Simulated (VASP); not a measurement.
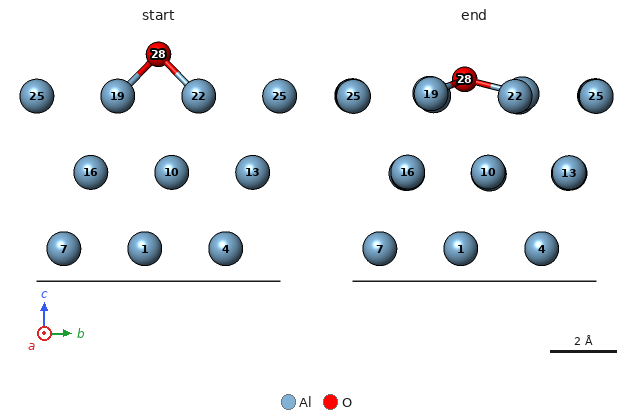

The structure of a slab of composition Al$_{27}$O before (left) and after (right) a relaxation, at one scale.

A ball-and-stick model of the cell of the calculation, outlined in the plane, without the vacuum (origin shifted), seen along the a axis.

The run lets the atoms move in a fixed cell. 9 atoms are held fixed.

Method: VASP, Kohn-Sham DFT of a periodic cell, PBEsol, VASP PAW PBE potentials, recommended.

Input file:
```
  ALGO = Fast
  EDIFF = 1E-6
  EDIFFG = -0.08
  ENCUT = 520
  GGA = PS
  IBRION = 2
  ISIF = 2
  ISMEAR = -1
  LASPH = T
  LCHARG = F
  LREAL = Auto
  LWAVE = F
  NELM = 100
  NSW = 45
  PREC = Accurate
  SIGMA = 0.15
```

Launched with:
```bash
cat potpaw_PBE.64/Al/POTCAR potpaw_PBE.64/O/POTCAR > POTCAR
mpirun -np 1 vasp_std > vasp.out
```

**What changed between the two?**

The run was cut off at its time limit before the relaxation converged, so the last structure is only a point on the way. Over 11 geometry steps the energy falls by 0.577 eV per cell of the calculation. Largest force component: 2.8 eV/Å at the start, 2.9 eV/Å at the end. The O atom moves most: 0.92 Å at 34° to the normal (−c side). Largest moves by element: O 0.92 Å, Al 0.25 Å. The cell doesn't change. Some distances before and after: Al–O 2.790 → 2.178 Å, Al–O 1.927 → 1.725 Å, Al–O 1.914 → 1.848 Å. New near contacts form, among them: Al–O (2.79 → 2.18 Å). Bond angles that change, for instance: Al–O–Al 96.4° → 132.2°.

The PBEsol relaxation behind this (28 atoms in its input) was stopped at its time limit after 62 min of wall time on one MPI rank of Intel Xeon Platinum 8488C (Sapphire Rapids). The host was shared with other jobs, which can slow a run.
